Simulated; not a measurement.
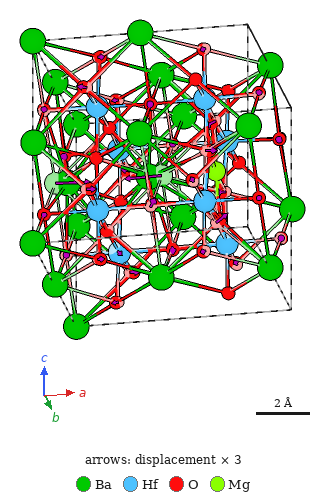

This is a relaxation of a defect cell of composition Ba₈Hf₈O₂₄Mg. The starting structure is drawn faded, the final one solid; purple arrows show the displacements, 3 times their true length.

A ball-and-stick model of the cell of the calculation (origin shifted), seen from a free direction.

The calculation used DFT, PBEsol, PAW, plane waves.

Input
```yaml
crystal:
  lattice:
    - [8.315187, 0.000000, 0.000000]
    - [0.000000, 8.315187, 0.000000]
    - [0.000000, 0.000000, 8.315187]
  atoms:
    - { symbol: Ba, position: [0.996512, 0.998570, 0.995688] }
    - { symbol: Ba, position: [0.998499, 0.003039, 0.498294] }
    - { symbol: Ba, position: [0.997905, 0.497011, 0.005207] }
    - { symbol: Ba, position: [0.997789, 0.503143, 0.501009], spin: 0.286 }
    - { symbol: Ba, position: [0.503580, 0.002051, 0.004905] }
    - { symbol: Ba, position: [0.498809, 0.001659, 0.499601] }
    - { symbol: Ba, position: [0.500530, 0.498260, 0.999957] }
    - { symbol: Ba, position: [0.503939, 0.496975, 0.501146], spin: 0.286 }
    - { symbol: Hf, position: [0.246187, 0.250913, 0.249085] }
    - { symbol: Hf, position: [0.251033, 0.251681, 0.750208] }
    - { symbol: Hf, position: [0.250369, 0.746403, 0.251095] }
    - { symbol: Hf, position: [0.249233, 0.748005, 0.749036] }
    - { symbol: Hf, position: [0.750523, 0.249956, 0.246314] }
    - { symbol: Hf, position: [0.754293, 0.245356, 0.749687] }
    - { symbol: Hf, position: [0.743691, 0.746095, 0.247937] }
    - { symbol: Hf, position: [0.750359, 0.750222, 0.748115] }
    - { symbol: O, position: [0.251472, 0.246978, 0.002036] }
    - { symbol: O, position: [0.250214, 0.252525, 0.501062], spin: 0.286 }
    - { symbol: O, position: [0.251025, 0.748378, 0.002134] }
    - { symbol: O, position: [0.246515, 0.746239, 0.499674], spin: 0.286 }
    - { symbol: O, position: [0.751716, 0.251544, 0.002643] }
    - { symbol: O, position: [0.751191, 0.249262, 0.502984] }
    - { symbol: O, position: [0.746139, 0.752861, 0.998841] }
    - { symbol: O, position: [0.752009, 0.751338, 0.500219] }
    - { symbol: O, position: [0.996601, 0.252179, 0.243407] }
    - { symbol: O, position: [0.000495, 0.250040, 0.751117] }
    - { symbol: O, position: [0.996460, 0.748150, 0.247242] }
    - { symbol: O, position: [0.998495, 0.748730, 0.750423] }
    - { symbol: O, position: [0.499451, 0.248641, 0.249127] }
    - { symbol: O, position: [0.499000, 0.247948, 0.753898] }
    - { symbol: O, position: [0.499021, 0.753251, 0.250006] }
    - { symbol: O, position: [0.499563, 0.751357, 0.748259] }
    - { symbol: O, position: [0.246767, 0.000072, 0.242480] }
    - { symbol: O, position: [0.250852, 0.999648, 0.745329] }
    - { symbol: O, position: [0.250228, 0.501431, 0.245385], spin: 0.286 }
    - { symbol: O, position: [0.248238, 0.504160, 0.750630], spin: 0.286 }
    - { symbol: O, position: [0.746555, 0.999857, 0.247185] }
    - { symbol: O, position: [0.752479, 0.001911, 0.749072] }
    - { symbol: O, position: [0.751329, 0.499789, 0.251485] }
    - { symbol: O, position: [0.752740, 0.499480, 0.752586] }
    - { symbol: Mg, position: [0.249130, 0.503639, 0.500415], spin: 0.286 }
  symmetry: { detect: false }
kpoints:
  mp_grid: { grid: [1, 1, 1], shift: [0.25, 0.25, 0.25] }
hamiltonian:
  xc: pbesol
magnetization:
  spin_polarized: true
scf:
  occupations: { method: fermi_dirac, width: 0.01 }
relax:
  f_tol: 0.03
  max_steps: 80
  escape_saddle: false
  adjacent_minimum: "off"
output:
  forces: true
  eigenvalues: true
  populations: true
```

Command:
```bash
dft run in.yaml --threads 8 --pin off --max-ram 118750MiB --runs-dir r --events-out ev --progress --plain --backend cuda --devices 0,
```

Atoms of which element are displaced furthest, and by how much?

Answer. Barium: up to 0.49 Å, against 0.21 Å for oxygen.

Describe the change and its energy.

Answer. The energy falls by 5.617 eV per cell of the calculation in 9 geometry steps. Largest force component: 11 eV/Å at the start, 0.019 eV/Å at the end. Ba4 moves most: 0.49 Å along −a. Largest moves by element: Ba 0.49 Å, O 0.21 Å, Hf 0.10 Å, Mg 0.03 Å. The cell doesn't change. Among the contacts that change: Ba4–Ba8 4.107 → 3.153 Å, Ba4–Mg41 2.090 → 2.581 Å, Ba8–Mg41 2.120 → 2.581 Å, Ba4–O18 2.958 → 3.377 Å. Bond angles that change, for instance: Ba4–O25–Hf9 89.1° → 105.5°, Ba4–O24–Ba8 89.0° → 73.3°, Ba8–O32–Hf12 90.3° → 105.7°. The program noted that the starting moments weren't kept. The run took 14 s on 1 × NVIDIA GB300 Max-Q with 8 threads of Arm Neoverse-V2, peak memory 2 GiB.

Limits of the set-up: the periodic images lie only 8.3 Å apart, so the values are limited by the cell's size.
